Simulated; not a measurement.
System: Sb₂O₃, space group Pn-3m (No. 224) (one of a set of cubic test structures, which need not be the stable phase).

How it was computed, with a development build: equation of state of a cubic crystal from periodic Kohn-Sham density functional theory without spin, third-order Birch-Murnaghan fit to the free energies; pressure corrected for the finite basis. Level: PBE.

| setting | value |
| --- | --- |
| structure type | cubic X2O3 |
| atoms in cell | 10 |
| space group number | 224 |
| lattice centring | simple cubic |
| k mesh | 20×20×20 |
| occupation method | Fermi–Dirac |
| occupation width | 0.06123 eV |
| wave cutoff | 420 eV |
| datasets | soft-1 PAW |
| density tolerance | 1.6e−07 eV |
| bands | 58 |
| density cutoff ratio | 4 |
| search for lower states | default |

Predict the energy above the lowest point against volume. The volume takes the values 14.79, 15.11, 15.42, 15.74, 16.05, 16.37, 16.68 Å³/atom.

A third-order Birch–Murnaghan fit gives V0 = 15.74 Å³/atom, B0 = 110 GPa and B′ = 4.2. The energy above the lowest point is 21.4 meV/atom at volume 14.79 Å³/atom and 17.6 meV/atom at 16.68 Å³/atom; the lowest computed point is at volume 15.74 Å³/atom (0.0 meV/atom).

```json
{"volume (Å³/atom)": "14.79", "energy above the lowest point (meV/atom)": "21.4"}
{"volume (Å³/atom)": "15.11", "energy above the lowest point (meV/atom)": "9.2"}
{"volume (Å³/atom)": "15.42", "energy above the lowest point (meV/atom)": "2.2"}
{"volume (Å³/atom)": "15.74", "energy above the lowest point (meV/atom)": "0.0"}
{"volume (Å³/atom)": "16.05", "energy above the lowest point (meV/atom)": "2.1"}
{"volume (Å³/atom)": "16.37", "energy above the lowest point (meV/atom)": "8.1"}
{"volume (Å³/atom)": "16.68", "energy above the lowest point (meV/atom)": "17.6"}
```

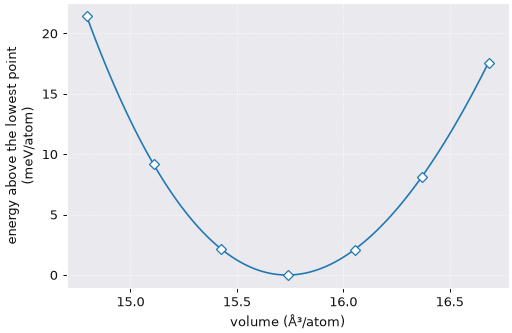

Note: cubic model structure, not the ambient form.
